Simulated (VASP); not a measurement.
**C: 7 runs along one coordinate**

System: C (4 atoms in the cell).
Method: Kohn-Sham DFT of a periodic cell, PBE, VASP PAW PBE potentials, recommended, no spin polarisation (VASP 6.6.1).

The 7 runs differ only in the geometry, by an even scaling of the cell at fixed fractional positions. The structure was built on a prototype by a generator; it need not be a known phase.

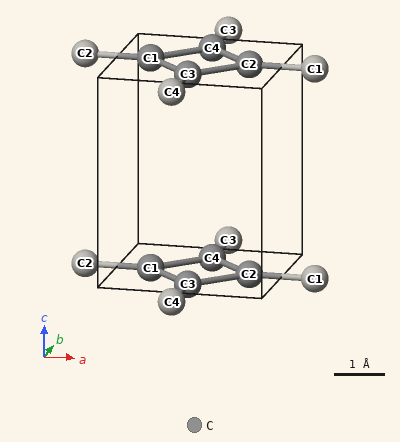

Figure 1. The structure of run 4 (ball-and-stick view of the cell of the calculation, seen slightly off an axis; neighbours outside the cell are drawn fainter; atoms are numbered from 1 in the order of the input).

**INCAR of run 4**
```
SYSTEM = C
PREC = Accurate
ENCUT = 520
EDIFF = 1E-7
ISMEAR = -1
SIGMA = 0.05
LREAL = .FALSE.
LASPH = .TRUE.
NELM = 60
ALGO = Normal
ISIF = 2
LWAVE = .FALSE.
LCHARG = .TRUE.
GGA = PE
LELF = .TRUE.
LVHAR = .TRUE.
NBANDS = 16
```

**KPOINTS of run 4**
```
Automatic mesh
0
G
  8 8 6
  0 0 0
```

**POSCAR of run 4**
```
C
1.0
    3.4446200000      0.0000000000      0.0000000000
    0.0000000000      3.4446200000      0.0000000000
    0.0000000000      0.0000000000      4.4370200000
C
4
Direct
    0.1990900000      0.5000000000      0.0000000000
    0.8009100000      0.5000000000      0.0000000000
    0.5000000000      0.1990900000      0.0000000000
    0.5000000000      0.8009100000      0.0000000000
```

Command:
```bash
cat potpaw_PBE.64/C/POTCAR > POTCAR
mpirun -np 1 vasp_std > vasp.out
```

Run 2 has the same physical settings and fractional positions; its lattice vectors (Å) are:
```
   3.398065    0.000000    0.000000
   0.000000    3.398065    0.000000
   0.000000    0.000000    4.377053
```

**Results, with one run withheld**

```tsv
run	volume per atom (Å³)	free energy per atom, from the lowest run given (meV)	pressure (GPa)
1	12.372	29.54	12.26
2	12.635	?	?
3	12.899	3.30	3.79
4	13.162	0.00	0.10
5	13.425	2.51	−3.27
6	13.688	10.32	−6.35
7	13.951	22.96	−9.16
```

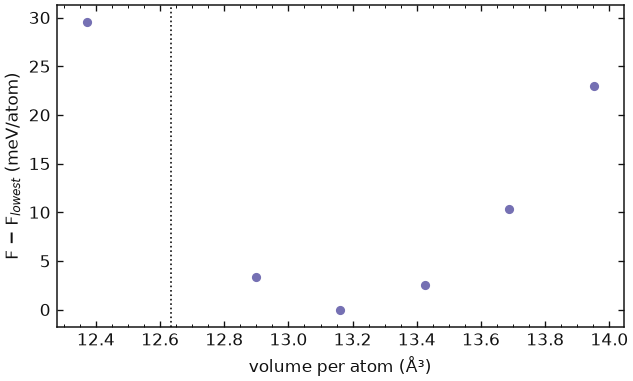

Figure 2. Free energy per atom of the runs given; the dotted line marks run 2.

Fit the runs given and predict run 2.

A cubic polynomial in V^(−2/3) (the Birch–Murnaghan form), fitted to the 6 runs given, misses them by at most 0.01 meV per atom. With x = V^(−2/3) − 0.17875 Å⁻², it reads F = 0.13015 − 515.3 x + 5.0729e+05 x² − 7.4755e+05 x³ (meV per atom). At run 2 it gives 12.96 meV per atom, and the run itself gives 12.93. The slope of the fit gives a pressure −dF/dV of 7.92 GPa there, and the run prints 7.83 GPa. The two needn't agree exactly: the fit is approximate, and the printed stress carries an error of its own. The fit has its minimum at 13.176 Å³ per atom, where V d²F/dV² gives 176 GPa. Cell shape and fractional positions are held, so this is the stiffness under even scaling; the relaxed bulk modulus wasn't computed.

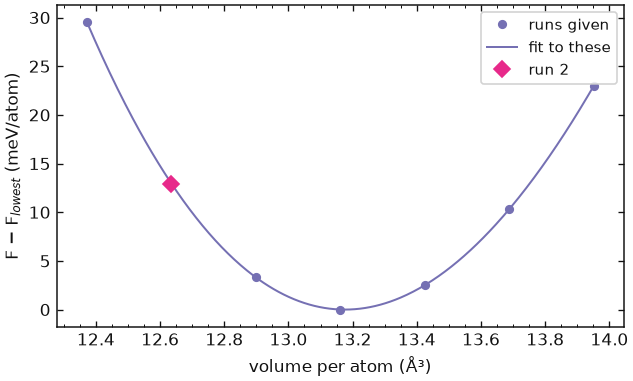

Figure 3. The fit and the withheld run.

**OSZICAR and lines of OUTCAR (run 2)**
```
N       E                     dE             d eps       ncg     rms          rms(c)
DAV:   1     0.512212410298E+02    0.51221E+02   -0.75041E+03  1920   0.879E+02
DAV:   2    -0.336816965538E+02   -0.84903E+02   -0.76699E+02  2600   0.195E+02
DAV:   3    -0.376201784769E+02   -0.39385E+01   -0.39190E+01  2544   0.418E+01
DAV:   4    -0.376649392777E+02   -0.44761E-01   -0.44733E-01  2536   0.526E+00
DAV:   5    -0.376658935133E+02   -0.95424E-03   -0.95415E-03  2552   0.727E-01    0.920E+00
DAV:   6    -0.355151230232E+02    0.21508E+01   -0.16705E+00  2608   0.781E+00    0.533E+00
DAV:   7    -0.348300678369E+02    0.68506E+00   -0.18780E+00  2616   0.827E+00    0.161E+00
DAV:   8    -0.348449455312E+02   -0.14878E-01   -0.88474E-02  2256   0.183E+00    0.159E-01
DAV:   9    -0.348442069539E+02    0.73858E-03   -0.53159E-03  2624   0.471E-01    0.104E-01
DAV:  10    -0.348447538096E+02   -0.54686E-03   -0.61119E-04  2168   0.191E-01    0.290E-02
DAV:  11    -0.348447709030E+02   -0.17093E-04   -0.76386E-05  2384   0.611E-02    0.201E-02
DAV:  12    -0.348447716868E+02   -0.78379E-06   -0.30898E-05  2336   0.351E-02    0.443E-03
DAV:  13    -0.348447722158E+02   -0.52901E-06   -0.10160E-06  2400   0.742E-03    0.120E-03
DAV:  14    -0.348447721698E+02    0.45970E-07   -0.71137E-08  2152   0.215E-03
   1 F= -.34844772E+02 E0= -.34844767E+02  d E =-.105640E-04
[... from OUTCAR:]
  free energy    TOTEN  =       -34.84477217 eV
  energy without entropy =      -34.84476161  energy(sigma->0) =      -34.84476689
 E-fermi :   1.5684     XC(G=0):  -8.1018     alpha+bet : -7.9320
  free  energy   TOTEN  =       -34.8447721698 eV
  energy  without entropy=      -34.8447616059  energy(sigma->0) =      -34.84476689
```

Wall times with 4 atoms in the input: PBE single point, 19 s; PBE equation of state (6 runs), 18 to 21 s each. They ran on one MPI rank of Intel Xeon 6975P-C (Granite Rapids). The times give a sense of scale, and aren't a controlled comparison. The hosts were shared with other jobs.
